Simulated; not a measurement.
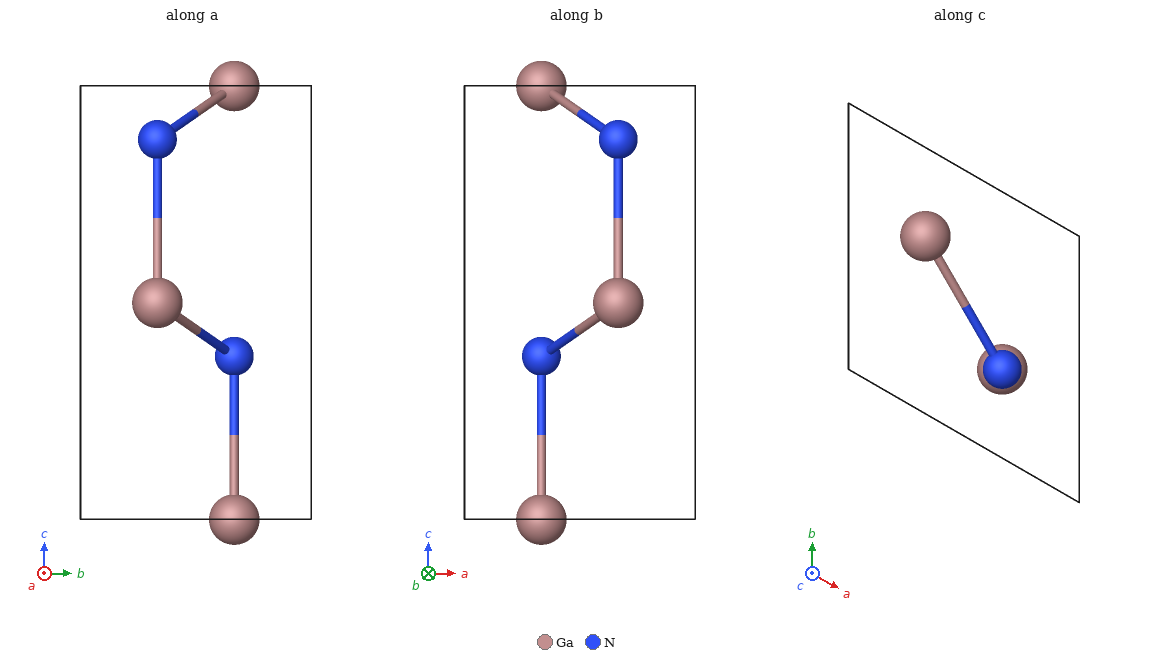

Crystal structure, ball-and-stick style, seen along the a axis, along the b axis and along the c axis. The frame is the conventional unit cell; atoms at its boundary are shown with their periodic copies.

Lattice parameters: a = 3.1831 Å, b = 3.1831 Å, c = 5.1836 Å, α = 90.000°, β = 90.000°, γ = 120.000°.

Question: Write down what is shown as a CIF in P1 with every atom of the cell, with free fractional coordinates to two decimals.

Answer:
```cif
data_structure
_symmetry_space_group_name_H-M 'P 1'
_symmetry_Int_Tables_number 1
_cell_length_a 3.1831
_cell_length_b 3.1831
_cell_length_c 5.1836
_cell_angle_alpha 90.000
_cell_angle_beta 90.000
_cell_angle_gamma 120.000
_cell_volume 45.49
loop_
_atom_site_label
_atom_site_type_symbol
_atom_site_fract_x
_atom_site_fract_y
_atom_site_fract_z
_atom_site_occupancy
Ga1 Ga 0.3333 0.6667 0.00 1
Ga2 Ga 0.6667 0.3333 0.50 1
N1 N 0.3333 0.6667 0.38 1
N2 N 0.6667 0.3333 0.88 1
```

Its origin is a structure type filled with these elements by a generator (whether the compound takes this form wasn't checked). Earlier steps of the study may have refined or changed the cell and positions. The program was used for an electronic-structure calculation on it.

The run behind this (4 atoms in its input) needed 2.6 min of wall time on 2 threads (processor not recorded). The program was a development build.
